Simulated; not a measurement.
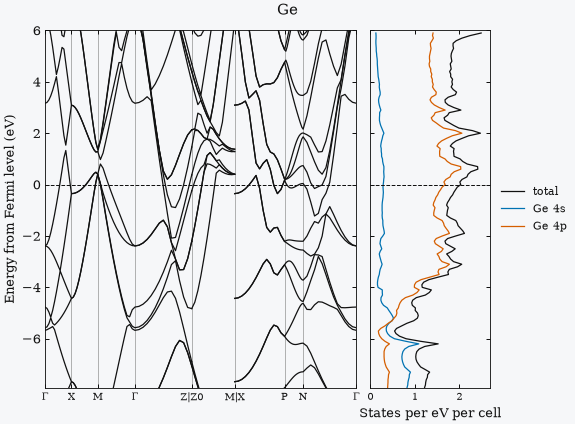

Band structure and density of states. Energies are counted from the Fermi level. The partial curves are projected on Löwdin-orthogonalised atomic shells.

This input was run:

```
crystal:
  lattice:
    - [-3.7666802078, 3.7666802078, 1.4048647365]
    - [3.7666802078, -3.7666802078, 1.4048647365]
    - [3.7666802078, 3.7666802078, -1.4048647365]
  atoms:
    - { symbol: Ge, position: [0.375, 0.625, 0.75] }
    - { symbol: Ge, position: [0.875, 0.625, 0.25] }
    - { symbol: Ge, position: [0.375, 0.125, 0.75] }
    - { symbol: Ge, position: [0.375, 0.625, 0.25] }
basis:
  ecutwfc: 420
kpoints:
  mp_grid: { grid: [18, 18, 18] }
  band_path:
    path:
      - [[0.0, 0.0, 0.0], [0.0, 0.0, 0.5], [-0.5, 0.5, 0.5], [0.0, 0.0, 0.0], [0.28477695, 0.28477695, -0.28477695]]
      - [[-0.28477695, 0.71522305, 0.28477695], [-0.5, 0.5, 0.5]]
      - [[0.0, 0.0, 0.5], [0.25, 0.25, 0.25], [0.0, 0.5, 0.0], [0.0, 0.0, 0.0]]
    npoints: 14
hamiltonian:
  xc: pbe
scf:
  occupations: { method: gaussian, width: 0.1 }
  n_extra_bands: 10
output:
  forces: true
  stress: true
  eigenvalues: true
  populations: true
  dos: { projected: true, de: 0.02, nscf_kmesh: { grid: [22, 22, 22] } }
  bader: true
  write_density: true
  write_potential: true
  elf: true
  volumetric_format: npy
```

Command:
```bash
dft run input.yaml --threads 1 --pin off --max-ram 2560MiB --backend cpu --events-out ev --progress --plain --runs-dir out
```

Q: Is there a gap at the Fermi level?

A: A metal: 6 bands cross the Fermi level along this path.

Q: On which lines of the path do bands cross the Fermi level?

A: Bands cross the Fermi level on every line of the path.

Q: Which levels at Γ lie nearest to the Fermi level?

A: At Γ the nearest levels lie 2.39 eV below and 3.17 eV above the Fermi level.

Q: Which states dominate at the Fermi level?

A: By projected weight, the states within 0.3 eV of the Fermi level are Ge 4p (85 %) and Ge 4s (15 %).

Q: What is the density of states at the Fermi level?

A: The density of states at the Fermi level is about 2 per eV and cell (mean within 0.25 eV), or 0.5 per atom.

The structure is an invented one, so it need not be a known or stable phase.

Timing: the PBE single point behind this (4 atoms in its input) needed 3.4 min of wall time on one thread of Arm Neoverse V1, with a peak memory of 1.7 GiB. The host was shared, so the time is rough. The program was a development build.
